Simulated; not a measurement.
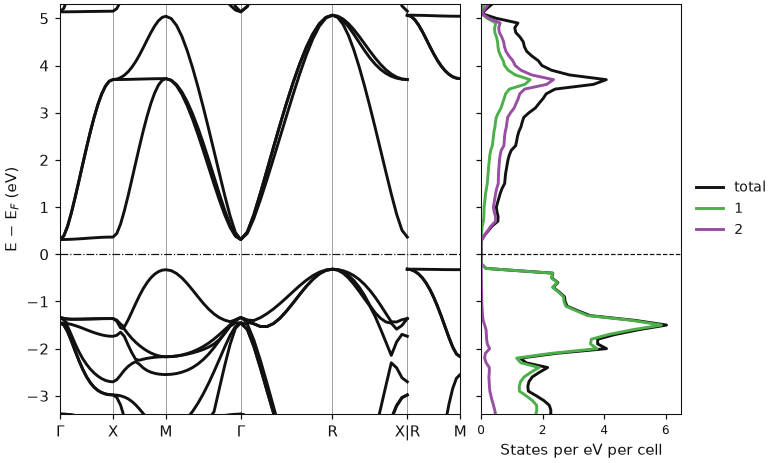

Band structure and density of states. Energies are counted from the Fermi level. The partial curves are projected on Löwdin-orthogonalised atomic shells.

The material is WO₃, space group Pm-3m (No. 221), 4 atoms in the cell, ReO3 type.

Method: DFT PBE, scalar-relativistic, plane waves, PAW, no spin polarisation, 8×8×8 k mesh, 420 eV cutoff, Gaussian smearing of 0.05 eV.

### The numbered curves are projections. Which is which? The candidates: O, W.

1 is O; 2 is W.

### Read off the fundamental gap and say whether it is direct.

The material is gapped. The gap along this path is 0.63 eV and indirect, from the valence-band top at R to the conduction-band bottom at Γ; the smallest direct gap is 1.65 eV, at Γ.

The structure was built from a prototype or by substitution, so it need not be a known phase. Spin-orbit coupling is left out, which matters for W.

Timing: the PBE single point behind this (4 atoms in its input) took 21 s of wall time on 2 threads of Arm Neoverse V2, with a peak memory of 0.34 GiB. The host was shared with other jobs. The program was a development build.
